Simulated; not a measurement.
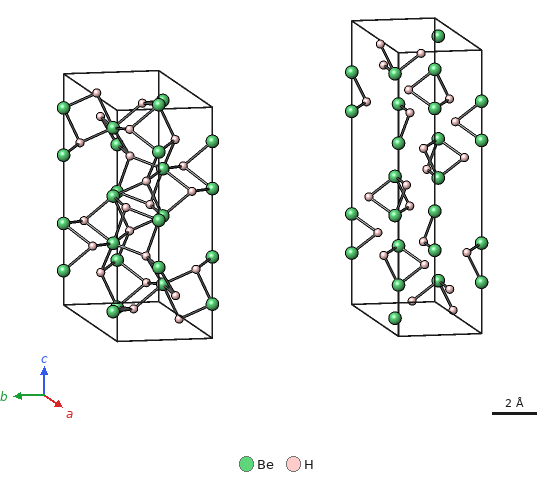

Two geometries of crystalline Be2H3 (built on the corundum_167 type) (coarse preliminary run), drawn at one scale. One is the start of a relaxation, the other its converged end. The picture is a ball-and-stick view of the conventional cell (3 times the calculation's cell), seen from a free direction. Lengths and directions refer to the drawn axes.

These are results of DFT PBE, scalar-relativistic, plane waves, PAW, not measurements. Settings: plane-wave cutoff 420 eV; k-point mesh 6 × 6 × 6; occupations gaussian; smearing width 0.1 eV; no spin polarisation; cell and atoms relaxed; force threshold 0.04 eV/Å; at most 70 steps.

### Which one is relaxed?

The right one is the relaxed one. Case: corundum type (R-3c, No. 167). The largest moves relative to the cell, 0.49 Å, are those of Be atoms. By element the largest moves are Be 0.49 Å, H 0.03 Å. Cell: a = b 4.418 → 3.853 Å (−12.8 %), c 12.062 → 14.807 Å (+22.8 %). Volume −6.6 %. Near-neighbour distances that change, for instance: Be–H 1.830 → 1.586 Å, Be–H 1.722 → 1.959 Å. The space group stays R-3c (No. 167). The energy falls by 124 meV per atom in 11 accepted moves (14 points after the start). The largest force component goes from 0.21 to 0.0048 eV/Å. Pressure: −9.79 GPa at the start and 0.03 GPa at the end. The line search rejected the trial step at point 7 of the run, counted from 0. At 2 points the geometry stayed and the basis and grid were re-selected for the new cell (energy shift of 2.2 meV per atom at most each time). Cost: 18 s on 1 thread of Intel(R) Xeon(R) 6975P-C (Granite Rapids), on a shared host, peak memory 0.41 GiB.
